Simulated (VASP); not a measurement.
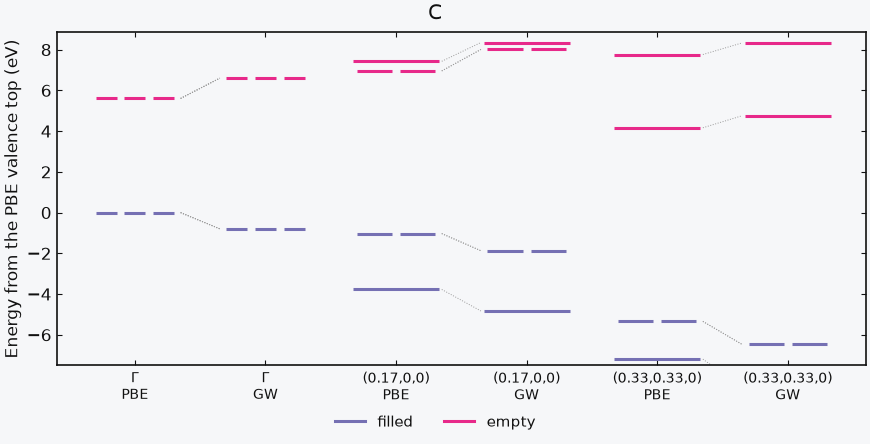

Kohn-Sham (PBE) and quasiparticle levels side by side at points of the k mesh; filled and empty levels have different colours.

System: C, space group Fd-3m, 2 atoms in the cell, diamond type.

```xyz
2
Lattice="0.0000 1.7801 1.7801 1.7801 0.0000 1.7801 1.7801 1.7801 0.0000" Properties=species:S:1:pos:R:3 pbc="T T T"
C     0.0000    0.0000    0.0000
C     0.8901    0.8901    0.8901
```

Level of theory: G0W0 on PBE, plane waves, PAW, 6×6×6 k mesh, 500 eV cutoff, Gaussian smearing of 0.01 eV; code VASP 6.6.1.

Q: What are the Kohn-Sham and quasiparticle gaps on the mesh?

A: The gap on the mesh goes from 4.17 eV in PBE to 5.55 eV, an opening of 1.39 eV before rounding.

Q: How is the correction shared between the two band edges?

A: The valence top moves by −0.80 eV and the conduction bottom by +0.59 eV.

These values hold for 83 empty bands and a screening cutoff of 220 eV on this mesh, not for the basis limit.

Timing: the VASP run behind this (2 atoms in its input) took 87 s (wall time) on one MPI rank of Intel Xeon Platinum 8488C. The command was `mpirun -np 1 vasp_std`. The host was shared with other jobs, which can slow a run.
